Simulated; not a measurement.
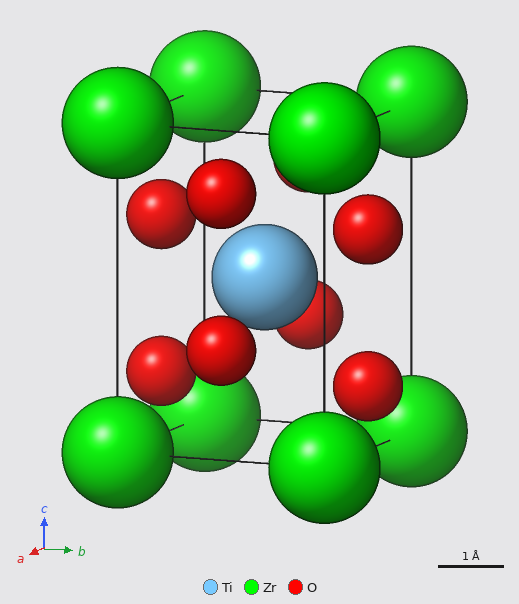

Spheres-only representation of a periodic structure, projected slightly off an axis. The conventional unit cell is drawn as a box.

ZrTiO₄, space group P-4m2 (No. 115), a = 3.490 Å, b = 3.490 Å, c = 5.208 Å, α = 90.00°, β = 90.00°, γ = 90.00°. The structure was taken from a structure type filled with these elements by a generator (whether the compound takes this form wasn't checked). Earlier steps of the study may have refined or changed the cell and positions. It was the input of a calculation with the program.

This one geometry was computed with an electronic-structure code (DFT, plane waves, PAW) at five levels of theory: r2SCAN, HSE06, PBE with spin-orbit coupling, PBE and PBE0. It was relaxed beforehand with r2SCAN.

Which level gives the highest pressure at this volume, and what does that say about its equilibrium volume?

Answer. Highest: PBE with spin-orbit coupling (4.7 GPa) and PBE (4.7 GPa), which points to the largest equilibrium volume. Lowest, with the smallest volume: HSE06 (-2.9 GPa) and PBE0 (-2.9 GPa). Levels within 0.5 GPa of each other can't be told apart.

How does the band gap change with the level of theory?

Answer. PBE with spin-orbit coupling: a gap of 2.42 eV, indirect; PBE: a gap of 2.43 eV, indirect; r2SCAN: a gap of 2.81 eV, indirect; HSE06: a gap of 3.95 eV, indirect; PBE0: a gap of 4.70 eV, indirect.

Collect the results in a table.

Answer.
| level | cutoff (eV) | k-mesh of the run's cell | gap (eV) | pressure (GPa) |
| --- | --- | --- | --- | --- |
| r2SCAN | 500 | 8×8×6 | 2.81 | 0.0 |
| HSE06 | 420 | 4×4×4 | 3.95 | -2.9 |
| PBE with spin-orbit coupling | 420 | 8×8×6 | 2.42 | 4.7 |
| PBE | 420 | 8×8×6 | 2.43 | 4.7 |
| PBE0 | 420 | 4×4×4 | 4.70 | -2.9 |

Gaps are taken on the k-mesh, the band path or extra points of each run.

Cost: 5 timed runs behind this (inputs of 6 atoms) took 5.1 to 46 s of wall time each (median 26 s), on 4 threads of Arm Neoverse V2. Of these: PBE band structure, 5.1 s; r2SCAN single point, 8.9 s; PBE0 single point, 45 s; HSE06 single point, 46 s. Launch command: `dft run input.yaml --threads 4 --pin off --max-ram 6451MiB --backend cpu --events-out ev --progress --plain --runs-dir out`. The times give a sense of scale, and aren't a controlled comparison. The hosts were shared, and the program was a development build.
